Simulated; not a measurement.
System: Ta₁₁N₁₂.

Input file:

```
crystal:
  lattice:
    - [-5.903742, -2.0e-06, -2.847309]
    - [2.951841, 5.112814, -2.847268]
    - [2.951841, -5.112819, -2.847281]
  atoms:
    - { symbol: Ta, position: [0.6617166601, 0.3356582931, 0.5008748992] }
    - { symbol: Ta, position: [0.3324296827, 0.9961867792, 0.1715946649] }
    - { symbol: Ta, position: [0.5008046836, 0.1667648619, 0.8316633881] }
    - { symbol: Ta, position: [0.0016448194, 0.1650908729, 0.3324987731] }
    - { symbol: Ta, position: [0.1797435599, 0.344870445, 0.011439925] }
    - { symbol: Ta, position: [0.8218617109, 0.986981031, 0.6535584171] }
    - { symbol: Ta, position: [0.6691756843, 0.8268349136, 0.0022334094] }
    - { symbol: Ta, position: [0.3398925297, 0.4975585892, 0.6627679397] }
    - { symbol: Ta, position: [0.1705402348, 0.8342987244, 0.4934183591] }
    - { symbol: Ta, position: [0.8310699721, 0.5050136535, 0.1641361693] }
    - { symbol: Ta, position: [0.9999647789, 0.6659235444, 0.8333390649] }
    - { symbol: "N", position: [0.0008123305, 0.5014937203, 0.4969463788] }
    - { symbol: "N", position: [0.6652399579, 0.1659255116, 0.1680732695] }
    - { symbol: "N", position: [0.8372139411, 0.3295101489, 0.8324981091] }
    - { symbol: "N", position: [0.3294689228, 0.3184361468, 0.3354005941] }
    - { symbol: "N", position: [0.8483016638, 0.837274904, 0.3295964402] }
    - { symbol: "N", position: [0.5037070643, 0.4945992655, 0.9850186953] }
    - { symbol: "N", position: [0.1643910475, 0.1659229714, 0.6689181218] }
    - { symbol: "N", position: [0.000802295, 0.0023404221, 0.9960839492] }
    - { symbol: "N", position: [0.6721440814, 0.6630260113, 0.6799823697] }
    - { symbol: "N", position: [0.4979006771, 0.0134077417, 0.5038370348] }
    - { symbol: "N", position: [0.1533098727, 0.6688223451, 0.1611648783] }
    - { symbol: "N", position: [0.3363696134, 0.8303622926, 0.8325023499] }
basis:
  ecutwfc: 420
kpoints:
  mp_grid: { grid: [6, 6, 6] }
hamiltonian:
  xc: pbe
scf:
  occupations: { method: gaussian, width: 0.1 }
  n_extra_bands: 11
output:
  forces: true
  stress: true
  eigenvalues: true
  populations: true
  dos:
    method: { smearing: { sigma: 0.1, scheme: gaussian } }
    projected: true
    de: 0.02
  write_density: true
  write_potential: true
  elf: true
  volumetric_format: npy
```

Run with:

```sh
dft run input.yaml --threads 4 --pin off --max-ram 9216MiB --backend cpu --events-out ev --progress --plain --runs-dir out
```

Below, planes, directions and counts refer to the conventional cell (a = 10.23 Å, b = 10.23 Å, c = 8.54 Å, α = 90.00°, β = 90.00°, γ = 120.00°).

Space group R32 (the run itself found P1); a generated structure, not necessarily the stable one; computed without spin polarisation.

The calculation used DFT PBE, scalar-relativistic, plane waves, PAW.

**Predict the valence pseudo-density and electron localisation function between the atoms.**

Ta–N (2.16 Å): the density is about 0.65 e/Å³ at the midpoint; the ELF peaks at about 0.80 in the valence shell of N, 0.6 Å from its nucleus, and is about 0.25 at the midpoint: no localised pair shows between them.
Ta–Ta (2.85 Å): the density is about 0.31 e/Å³ at the midpoint; the ELF is about 0.30 at the midpoint; no shared electron pair shows on this line.
Ta–N (2.19 Å): the density is about 0.59 e/Å³ at the midpoint; the ELF peaks at about 0.80 in the valence shell of N, 0.7 Å from its nucleus, and is about 0.20 at the midpoint; no shared electron pair shows on this line.
Ta–N (2.23 Å): ρ is about 0.54 e/Å³ halfway; the ELF peaks at about 0.80 in the valence shell of N, 0.7 Å from its nucleus, and is about 0.20 at the midpoint (no localised pair shows between them).
The ELF has a maximum of about 0.80 in the space between the atoms, on no atom or two-centre bond.

**Metal or insulator at this level of theory?**

It has no gap at the Fermi level in this calculation; for some compounds with open d or f shells that is a failure of the functional, or of the magnetic order tried, and not a property.

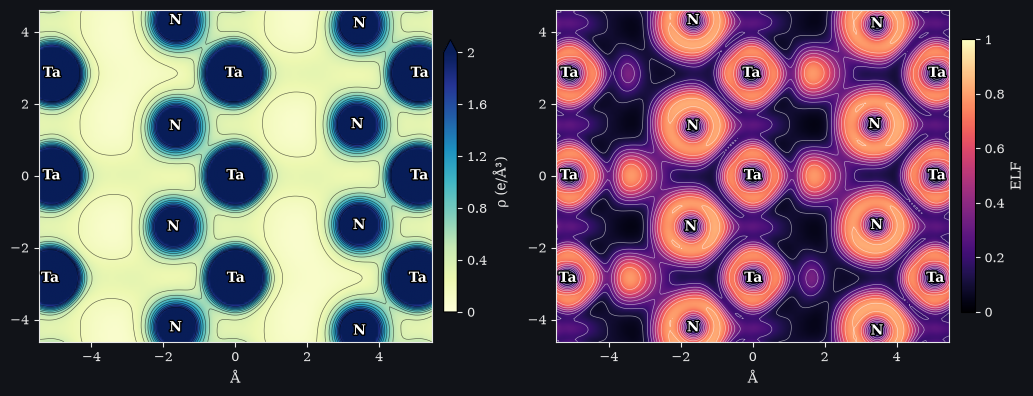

Computed valence pseudo-density and electron localisation function on the (010) plane of the conventional cell, in this order. 

In a PAW calculation such maps are meaningful between the atoms, not at the nuclei.

The PBE single point behind this (23 atoms in its input) took 56 s of wall time on 4 threads of AMD EPYC 9R45 (Zen 5), with a peak memory of 2.5 GiB. The host was shared with other jobs. The program was a development build.
